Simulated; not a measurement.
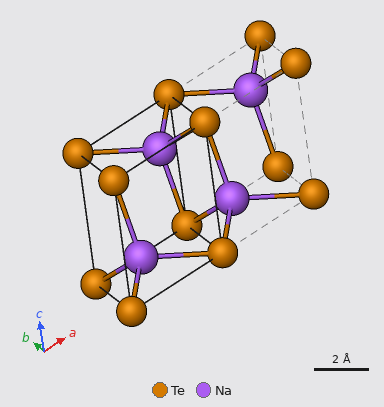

Structure drawing (ball-and-stick), viewed slightly off an axis. A block of 2×1×1 cells is shown, with one simulation cell in solid outline.

The input file of the run:
```yaml
crystal:
  lattice:
    - [0.0, 3.6390806604, 3.6390806604]
    - [3.6390806604, 0.0, 3.6390806604]
    - [3.6390806604, 3.6390806604, 0.0]
  atoms:
    - { symbol: Te, position: [0.0, 0.0, 0.0] }
    - { symbol: Na, position: [0.25, 0.25, 0.25] }
    - { symbol: Na, position: [0.75, 0.75, 0.75] }
kpoints:
  mp_grid: { grid: [4, 4, 4] }
hamiltonian:
  xc: pbe
scf:
  occupations: { method: fixed }
gw:
  n_empty_bands: 362
  ecut_chi: 140
  qp_bands: [v2, c2]
  qp_kpoints: band_edges
  screening: { model: contour_deformation }
```
Run as:
```sh
dft run input.yaml --threads 2 --pin off --max-ram 3686MiB --backend cpu --events-out ev --progress --plain --runs-dir out
```

Setup: G0W0 on PBE, plane waves, PAW; a 420 eV plane-wave basis, k-mesh 4×4×4, no spin polarisation.

> What does the calculation say: metal or gapped?

A semiconductor with a GW gap of 3.43 eV on the k-mesh; by the Kohn–Sham levels that the GW step starts from, with a gap of 2.09 eV, direct.

The model was built from a structure type filled with these elements by a generator (whether the compound takes this form wasn't checked). Earlier steps of the study may have refined or changed the cell and positions. A calculation with the program used it as input.

Time and hardware: the run behind this (3 atoms in its input) took 55 s (wall time) on 2 threads of Intel Xeon 6975P-C (Granite Rapids), with a peak memory of 0.86 GiB. The host was shared, and the program was a development build.
